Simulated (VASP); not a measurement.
AlN (2 atoms in the cell), run with VASP.

INCAR
```
ENCUT = 520.000000
EDIFF = 1.00e-07
ALGO = Normal
METAGGA = R2SCAN
PREC = Accurate
IBRION = -1
ISIF = 2
NBANDS = 11
NSW = 0
LASPH = .TRUE.
LCHARG = .FALSE.
LWAVE = .FALSE.
LREAL = .FALSE.
NELM = 58
ISMEAR = 1
SIGMA = 1.0
```

KPOINTS
```
KPOINTS created by Atomic Simulation Environment
0
Gamma
10 10 10
0 0 0
```

POSCAR
```
Al N
 1.0000000000000000
     0.0258415161000000    2.0188684453999999    2.0188684453999999
     2.0188684453999999    0.0258415161000000    2.0188684453999999
     2.0447099615000002    2.0447099615000002    0.0000000000000000
 Al  N
   1   1
Cartesian
  0.0000000000000000  0.0000000000000000  0.0000000000000000
  2.0447099614999997  2.0447099614999997  2.0188684453999999
```

> Will this run converge, and how?

Converged, in 13 steps. The energy change comes down, with one marked jump up, by about 5 orders of magnitude, at step 6. The jump at step 6 comes where the charge density, held fixed for the first 5 steps, starts to be updated. The input holds a fault (smearing far too wide). The SCF closed all the same, which doesn't make the results meaningful for the real system.

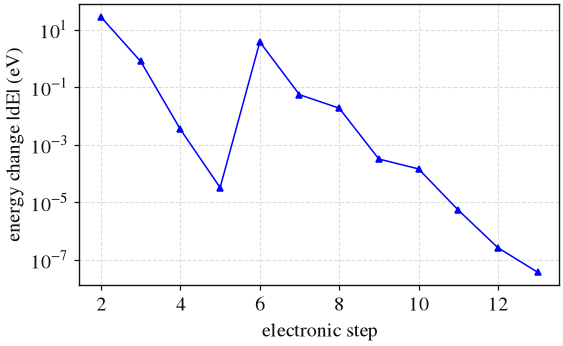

Electronic steps of a calculation: energy change |dE|.

Timing: the VASP run behind this (2 atoms in its input) took 39 s of wall time on one MPI rank of Intel Xeon 6975P-C. Command: `mpirun -np 1 vasp_std`. The host was shared with other jobs.
